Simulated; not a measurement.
System: Mo, space group Im-3m (No. 229) (one of a set of cubic test structures, which need not be the stable phase).

One of the inputs:
```
crystal:
  lattice:
    - [-1.569395653639, 1.569395653639, 1.569395653639]
    - [1.569395653639, -1.569395653639, 1.569395653639]
    - [1.569395653639, 1.569395653639, -1.569395653639]
  atoms:
    - { symbol: Mo, position: [0.0, 0.0, 0.0] }
kpoints:
  mp_grid: { grid: [6, 6, 6] }
hamiltonian:
  xc: hse06
  pseudopotentials: { kind: paw }
scf:
  occupations: { method: fermi_dirac, width: 0.1 }
  convergence: { dr2_threshold: "1e-10 eV" }
  exx: { energy_threshold: "1e-8 eV" }
output:
  forces: true
  stress: true
  eigenvalues: true
```

Command:
```bash
dft run input.yaml --threads 2
```

How it was computed, with a development build: equation of state of a cubic crystal from periodic Kohn-Sham density functional theory without spin, third-order Birch-Murnaghan fit to the free energies; pressure corrected for the finite basis. Level: HSE06.

```csv
setting,value
structure type,bcc
atoms in cell,1
space group number,229
lattice centring,body-centred primitive
k mesh,6×6×6
occupation method,Fermi–Dirac
occupation width,0.1 eV
wave cutoff,420 eV
datasets,soft-1 PAW
density tolerance,1e-10 eV
bands,11
density cutoff ratio,4
search for lower states,default
exchange singularity,Wigner-Seitz
```

What does the calculation give for the energy above the lowest point and pressure against volume? The volume takes the values 14.52, 14.99, 15.46, 15.94, 16.41 Å³/atom.

A third-order Birch–Murnaghan fit gives V0 = 15.34 Å³/atom, B0 = 296 GPa and B′ = 4.3. The energy above the lowest point is 44.8 meV/atom at volume 14.52 Å³/atom and 59.9 meV/atom at 16.41 Å³/atom; the lowest computed point is at volume 15.46 Å³/atom (0.0 meV/atom). The pressure falls from 18.5 GPa at volume 14.52 Å³/atom to −17.2 GPa at 16.41 Å³/atom, and changes sign near 15.35 Å³/atom.

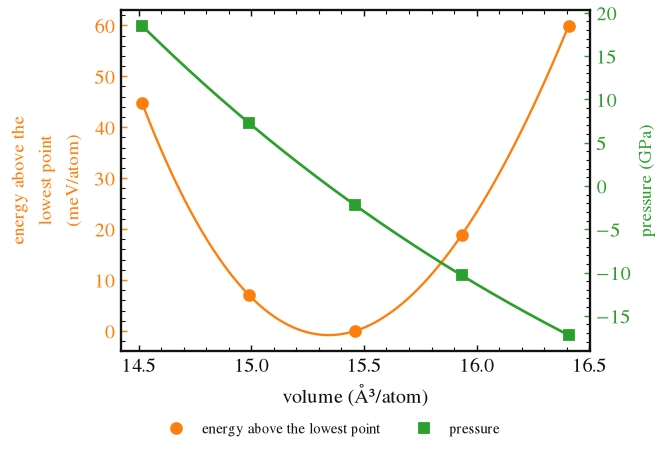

Caveats: coarse k-mesh, values are not converged in k.
